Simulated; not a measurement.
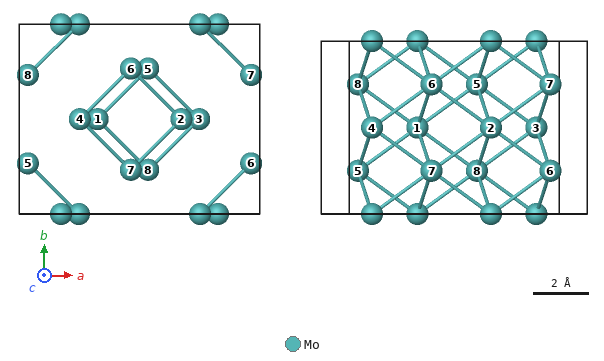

Two geometries of solid Mo (built on the O_12 type) (coarse preliminary run), drawn at one scale. One is the start of a relaxation, the other its converged end. A ball-and-stick model of the conventional cell (2 times the calculation's cell), seen along the c axis. Lengths and directions refer to the drawn axes.

All numbers below come from DFT PBE, scalar-relativistic, plane waves, PAW. Set-up: plane-wave cutoff 420 eV; k-point mesh 4 × 4 × 4; occupations gaussian; smearing width 0.1 eV; no spin polarisation; cell and atoms relaxed; force threshold 0.04 eV/Å; at most 70 steps.

**Which one is relaxed?**

The right one is the relaxed one. Case: O type (C2/m, No. 12). After 14 accepted moves (17 points after the start) the energy has fallen by 9444 meV per atom. The largest force component goes from 93 to under 0.0001 eV/Å. Pressure: 225.48 GPa at the start and 0.00 GPa at the end. The line search rejected the trial step at point 11 of the run, counted from 0. The SCF was repeated twice at an unchanged geometry on a basis and grid sized afresh for the cell, which shifted the energy by 14.9 meV per atom at most. The largest moves relative to the cell, 1.18 Å, are those of Mo3 and Mo4. Mo3 goes along [2 0 1]. Cell: a 9.863 → 8.990 Å (−8.9 %), b 6.971 → 6.355 Å (−8.8 %), c 4.593 → 4.422 Å (−3.7 %), β 116.3° → 90.0°. Volume −10.8 %. Among the contacts that change: Mo1–Mo4 1.482 → 3.153 Å, Mo5–Mo6 1.491 → 3.153 Å, Mo3–Mo6 3.633 → 2.723 Å, Mo1–Mo5 3.302 → 2.752 Å. New near contacts form: Mo3–Mo6 (3.63 → 2.72 Å), Mo3–Mo7 (3.63 → 2.72 Å), Mo4–Mo5 (3.63 → 2.72 Å), Mo4–Mo8 (3.63 → 2.72 Å). Near contacts open: Mo1–Mo4 (1.48 → 3.15 Å), Mo2–Mo3 (1.48 → 3.15 Å), Mo5–Mo6 (1.49 → 3.15 Å), Mo7–Mo8 (1.49 → 3.15 Å). Among the angles between lasting bonds that change: Mo2–Mo7–Mo4 96.1° → 109.5°, Mo6–Mo4–Mo7 83.6° → 70.5°. The space group (tolerance 0.01 Å) goes from C2/m (No. 12) to Fmmm (No. 69). The run took roughly 5 core-minutes on a shared host.
